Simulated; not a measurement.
System: AlH₃.

Input file:

```
crystal:
  lattice:
    - [1.7129029844, -5.282030941, 0.0]
    - [1.7129029844, 5.282030941, 0.0]
    - [0.0, 0.0, 2.6101465957]
  atoms:
    - { symbol: Al, position: [0.0, 0.0, 0.5] }
    - { symbol: H, position: [0.8892592236, 0.1107407764, 0.0] }
    - { symbol: H, position: [0.1107407764, 0.8892592236, 0.0] }
    - { symbol: H, position: [0.5, 0.5, 0.5] }
basis:
  ecutwfc: 420
kpoints:
  mp_grid: { grid: [8, 8, 10] }
hamiltonian:
  xc: pbe
scf:
  occupations: { method: gaussian, width: 0.02 }
output:
  forces: true
  stress: true
  eigenvalues: true
  write_density: true
  write_potential: true
  elf: true
  volumetric_format: npy
relax:
  adjacent_minimum: "off"
  f_tol: 0.01
  max_steps: 80
  cell: { stress_tol: 0.05 }
```

Run with:

```sh
dft run input.yaml --threads 1 --pin off --max-ram 2560MiB --backend cpu --events-out ev --progress --plain --runs-dir out
```

Below, planes, directions and counts refer to the conventional cell (a = 3.43 Å, b = 10.56 Å, c = 2.61 Å, α = 90.00°, β = 90.00°, γ = 90.00°).

Space group Cmmm; a structure generated by program, which may or may not match a known phase.

All numbers below come from an electronic-structure code, DFT PBE, scalar-relativistic, plane waves, PAW.

> What can the converged valence pseudo-density and electron localisation function tell about the bonding?

Al–H (1.71 Å): ρ at the midpoint is about 0.31 e/Å³; the ELF climbs to about 1 towards the hydrogen.

> Does the calculation make it a metal, or give it a gap?

It is gapped, with a Kohn–Sham gap of 2.1 eV at the computed k-points, an upper bound to the gap of this method.

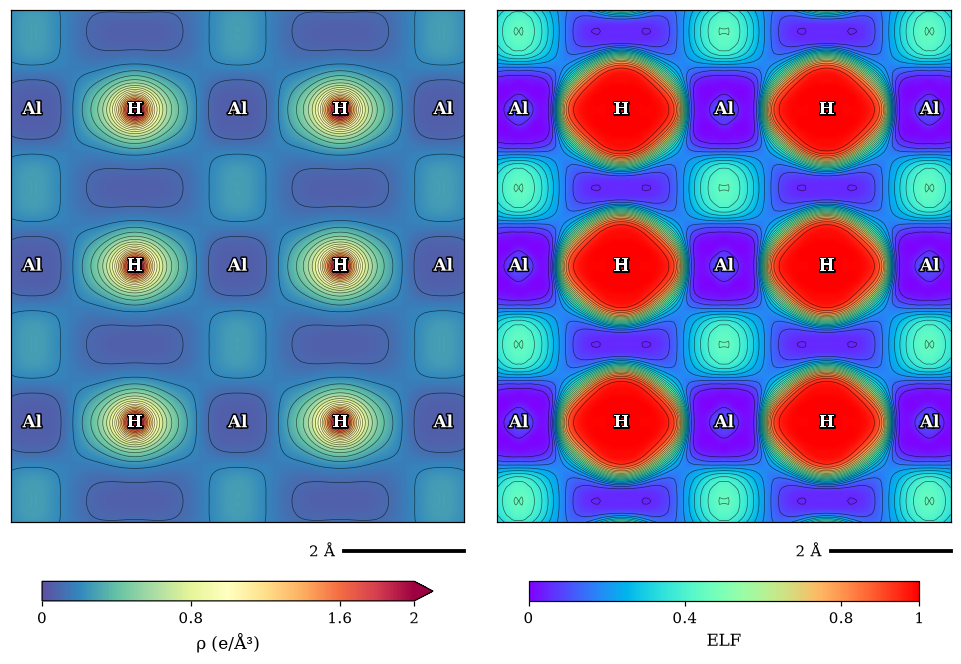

Computed valence pseudo-density and electron localisation function on the (010) plane of the conventional cell, in this order. 

Time and hardware: the PBE cell relaxation behind this (4 atoms in its input) needed 6.6 s (wall time) on one thread of Arm Neoverse V2, with a peak memory of 0.34 GiB. The host was shared, so the time is rough. The program was a development build.
